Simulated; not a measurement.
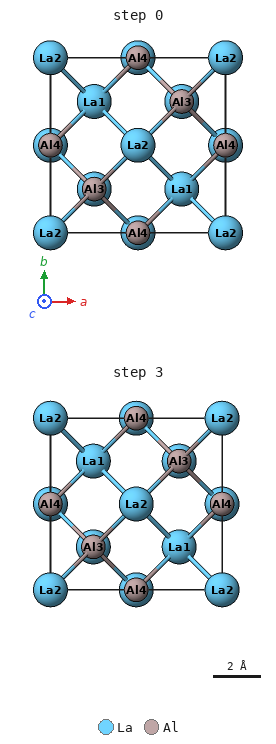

The structure of crystalline LaAl (a generated structure, set up in Fd-3m) before (top) and after (bottom) a relaxation, at one scale.

Style: ball-and-stick. Shown: the conventional cell (4 times the calculation's cell), along the c axis. Lengths and directions refer to the drawn axes.

These are results of DFT PBE, scalar-relativistic, plane waves, PAW, not measurements. (plane-wave cutoff 420 eV; k-point mesh 10 × 10 × 10; occupations gaussian; smearing width 0.1 eV; no spin polarisation; cell and atoms relaxed; force threshold 0.01 eV/Å; at most 80 steps)

Q: What changed between the two?

A: No atom moves by more than 0.005 Å relative to the cell. The volume changes by −5.8 %, with a = b = c 7.602 → 7.451 Å (−2.0 %). Near-neighbour distances that change, for instance: La1–La2 3.292 → 3.226 Å, La1–Al4 3.292 → 3.226 Å. The space group stays Fd-3m (No. 227). Over 2 accepted moves (3 points after the start) the energy falls by 11.8 meV per atom. All forces vanish by symmetry, so only the cell relaxes. Pressure: −2.26 GPa at the start and 0.00 GPa at the end. At 1 point the geometry stayed and the basis and grid were re-selected for the new cell (energy shift of 0.2 meV per atom at most each time).

The PBE cell relaxation behind this (4 atoms in its input) took 25 s on one thread of Intel Xeon Platinum 8488C (Sapphire Rapids), with a peak memory of 0.47 GiB. Launch command: `dft run input.yaml --threads 1 --pin off --max-ram 2048MiB --backend cpu --events-out ev --progress --plain --runs-dir out`. The host was shared, and the program was a development build.
